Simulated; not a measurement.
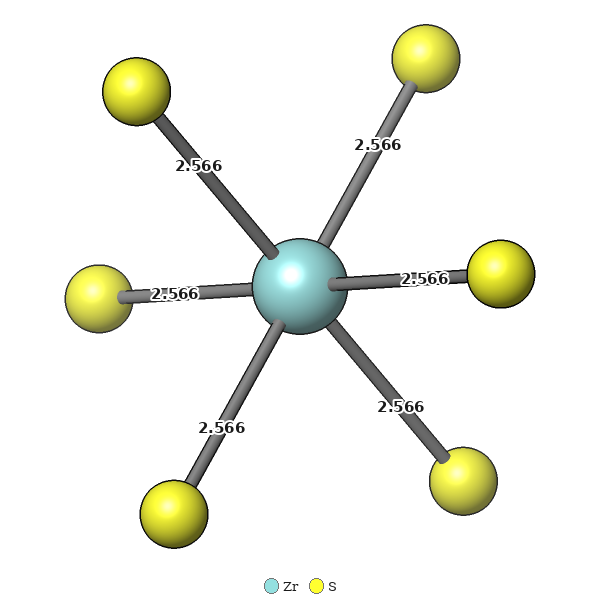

The surroundings of site Zr1 (at 0.000, 0.000, 0.000) in ZrS₂ (R-3m, No. 166), with bond lengths in Å.

Origin of the cell: the input geometry of an electronic-structure calculation (not necessarily at equilibrium); the starting structure was generated, so it need not be a known form of this composition.

```
Zr S
1.0
     3.67892    0.00000    0.00000
    -1.83946    3.18604    0.00000
     0.00000    0.00000   17.96806
Zr S
3 6
Direct
  0.00000 0.00000 0.00000
  0.66667 0.33333 0.33333
  0.33333 0.66667 0.66667
  0.33333 0.66667 0.91990
  0.00000 0.00000 0.74677
  0.00000 0.00000 0.25323
  0.66667 0.33333 0.08010
  0.66667 0.33333 0.58656
  0.33333 0.66667 0.41344
```

Bond valence s = exp((R0 − d)/b), R0 fitted to published crystal structures with b = 0.37 Å; R0 in Å: Zr4+–S 2.417.

Calculate the bond-valence sum of Zr1 from the bonds drawn.

6 × 0.669 = 4.01 v.u., against a formal valence of 4: a close match.

And over the whole structure?

| site | x, y, z | formal valence | bond-valence sum | difference |
| --- | --- | --- | --- | --- |
| Zr1 | 0.000, 0.000, 0.000 | +4 | 4.04 | 0.04 |
| S1 | 0.333, 0.667, 0.920 | −2 | 2.02 | 0.02 |

These sums include all anions within 5 Å. The global instability index (root mean square of the differences over all atoms) is 0.03 v.u.: little strain. The cell was not relaxed for this table, and a volume that is off by a few per cent shifts all sums together.

Cost: the PBE single point behind this (3 atoms in its input) took 1.5 s on 4 threads (processor not recorded). The command was `dft run input.yaml --threads 4 --pin off --max-ram 3686MiB --backend cpu --events-out ev --progress --plain --runs-dir out`. The program was a development build.
